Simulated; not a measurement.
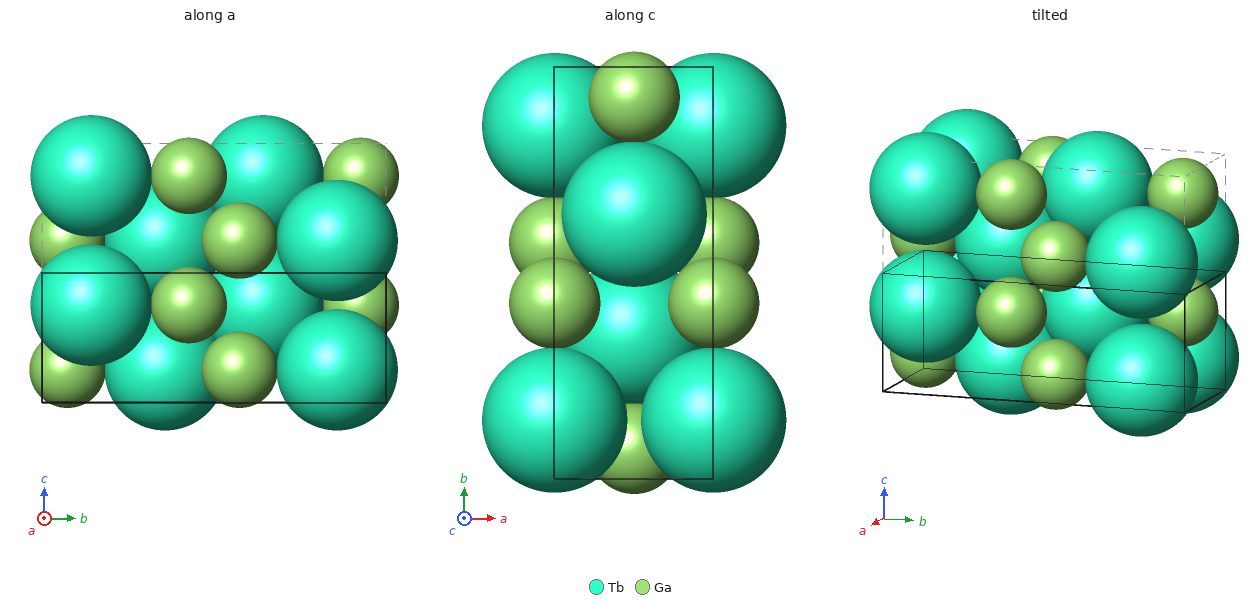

The image is a space-filling drawing of a crystal, viewed along the a axis, along the c axis and slightly off an axis. The structure is repeated 1×1×2 times; solid lines mark one conventional unit cell. Cell: a = 4.246 Å, b = 10.997 Å, c = 4.134 Å, α = 90.00°, β = 90.00°, γ = 90.00°.

Describe the crystal.

- The stoichiometry is TbGa.
- The space group is Cmcm (No. 63); the lattice is base-centred orthorhombic.
- Cell content 4 Tb, 4 Ga; Z = 4.
- Around each Tb lie seven Ga at about 3.1 to 3.2 Å. Ga is linked to seven Tb and two Ga (about 3.1 to 3.2 Å to Tb, 2.6 Å to Ga).

The model was built from a structure type known for this compound. Earlier steps of the study, as a rule a relaxation of our own, may have changed the cell and positions, so they can lie some per cent off the listed ones. It was set up as input for a calculation with the program.

The PBE+U single point with spin-orbit coupling behind this (4 atoms in its input) was stopped at its time limit after 3.8 min of wall time on 4 threads of Arm Neoverse V1, with a peak memory of 3.6 GiB. The host was shared, and the program was a development build.
